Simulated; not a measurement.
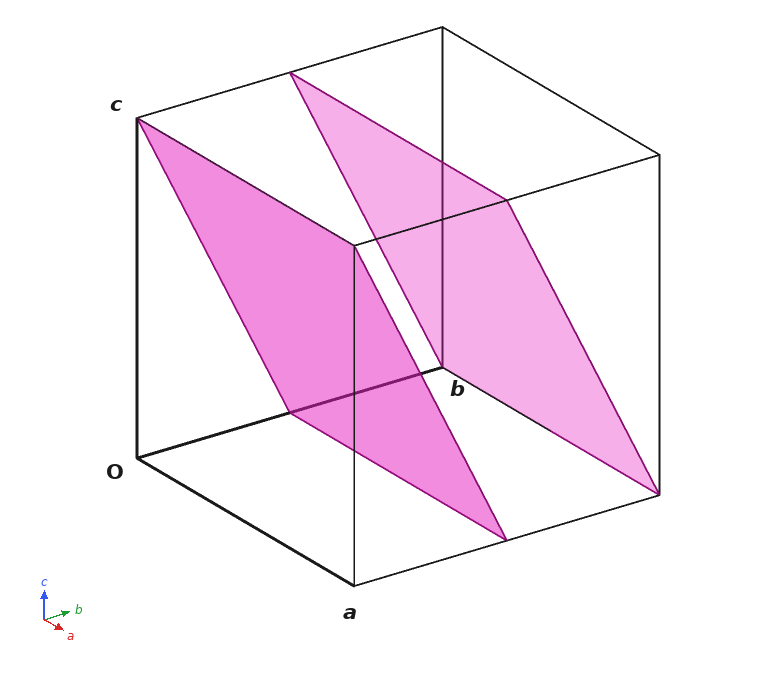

For Co, the geometry relaxed with DFT, revPBE, plane waves (420 eV) with PAW, scalar-relativistic; the starting structure was generated, so it need not be a known form of this composition: every member of one family of equally spaced planes, hx + ky + lz = a whole number, that cuts the unit cell is shaded (one member passes through the origin O, touching the cell only at an edge or corner). The drawing is computed from the coordinates (standard cell, symmetry found to 0.002 Å).

a = 4.423 Å, b = 4.423 Å, c = 4.423 Å, α = 90.00°, β = 90.00°, γ = 90.00°.

Which (hkl) family is drawn?

(0 2 1); the opposite sign names the same planes. The member next to the origin meets the axes a never, b at 1/2, c at 1.

What is the spacing?

d = 1.978 Å.

The space group is Pm-3n, No. 223. How many reflections hkl are equivalent to this one (itself included), and does it occur?

24 reflections are equivalent in the Laue class m-3m. The space group allows the reflection.

Timing: the revPBE relaxation behind this (8 atoms in its input) took 8.5 s of wall time on 4 threads of Arm Neoverse V2, with a peak memory of 0.51 GiB. The host was shared, and the program was a development build.
